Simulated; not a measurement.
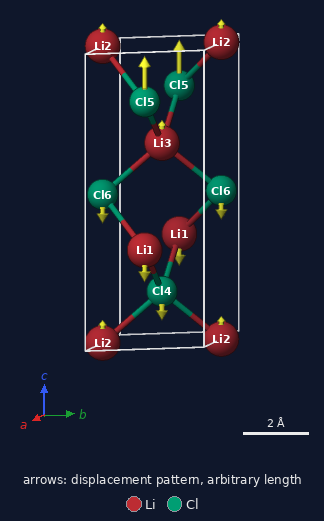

Phonons of a crystal of LiCl (a generated structure), space group P6₄22 (No. 181), at the zone centre. The optical levels lie at 43i, 44 (×2), 77, 159, 178 (×2), 191 (×2), 269, 275 (×2), 288, 424 (×2) cm⁻¹. One mode is drawn. The yellow arrows are the displacements of the atoms (eigenvector over the root of the mass), of arbitrary overall length and sign. The picture is a ball-and-stick view of the cell of the calculation, seen slightly off an axis.

Method: DFT PBE, scalar-relativistic, plane waves, PAW. (plane-wave cutoff 420 eV; k-point mesh 6 × 6 × 4; occupations fixed; no spin polarisation)

Frequencies are those without the non-analytic (LO–TO) term.

Q: Which of these frequencies is the drawn mode's?

A: The level at 178 cm⁻¹. This is the E₂ mode (doubly degenerate; one member of the set is drawn), optical level 5 of 10, counted from below (1 lower level is imaginary, so the structure is unstable), Raman-active by symmetry. All motion is along c; atoms of one kind move against one another, with no net shift of any sublattice; the kinetic energy is shared as Cl 95 %, Li 5 %.

Cost: the PBE phonon run behind this took 85 s of wall time on one thread of AMD EPYC 9R45 (Zen 5), with a peak memory of 1.1 GiB. Launch command: `dft run input.yaml --threads 1 --pin off --max-ram 2560MiB --backend cpu --events-out ev --progress --plain --runs-dir out`. The host was shared, and the program was a development build.
